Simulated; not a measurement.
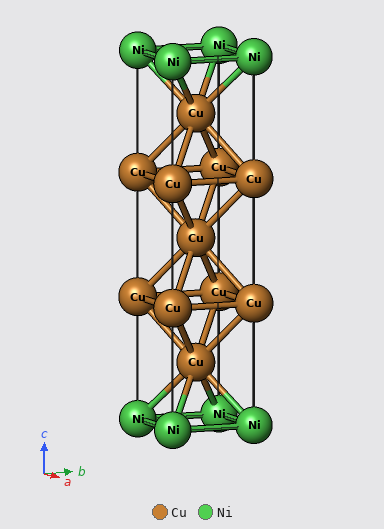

Ball-and-stick model, viewed slightly off an axis. The lines enclose the conventional unit cell; boundary atoms appear with their images. Cell: a = 2.56 Å, b = 2.56 Å, c = 10.76 Å, α = 90.00°, β = 90.00°, γ = 90.00°.

The structure was taken from a structure type filled with these elements by a generator (whether the compound takes this form wasn't checked). Earlier steps of the study, as a rule a relaxation of our own, may have changed the cell and positions, so they can lie some per cent off the listed ones. The program was used for an electronic-structure calculation on it.

> Describe the crystal.

The compound is Cu5Ni. It is primitive tetragonal, space group P4/mmm (No. 123). One cell contains 5 Cu, 1 Ni, 6 atoms in all. Each Ni has eight Cu and four Ni in a cuboctahedral arrangement (about 2.5 Å to Cu, 2.6 Å to Ni). Cu takes three kinds of site: 2h with eight Cu and four Ni in a cuboctahedral arrangement (about 2.6 Å to Cu, 2.5 Å to Ni); 2g with twelve Cu in a cuboctahedral arrangement at about 2.6 Å; 1d with twelve Cu in a cuboctahedral arrangement at about 2.6 Å. The bonds build a three-dimensional framework.

Level of theory and settings: DFT LDA, scalar-relativistic, plane waves, PAW, plane waves to 420 eV, a 14×14×4 mesh of k-points, Gaussian smearing of 0.1 eV, no spin polarisation (a spin-restricted run, not always the ground state).

> Does it come out as a metal, or with a gap?

No gap: in this calculation bands cross the Fermi level.

> What does a Bader analysis give?

Cu +0.01 e; Ni -0.04 e.

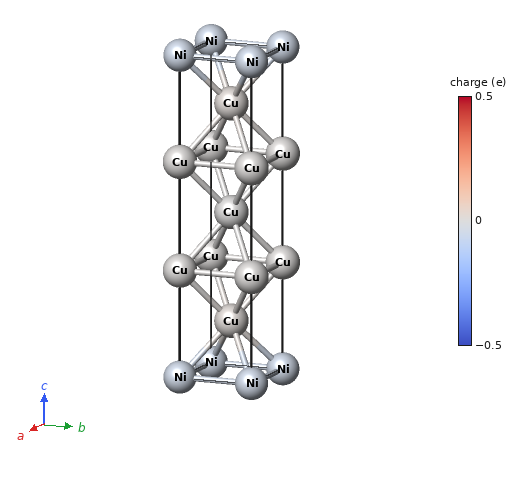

The atoms coloured by those charges. The run's cell of 6 atoms is drawn.

> Are forces and stress small enough to call this relaxed?

No. The largest force is 0.06 eV/Å, on Cu. The pressure is -14.5 GPa, so the cell would contract.
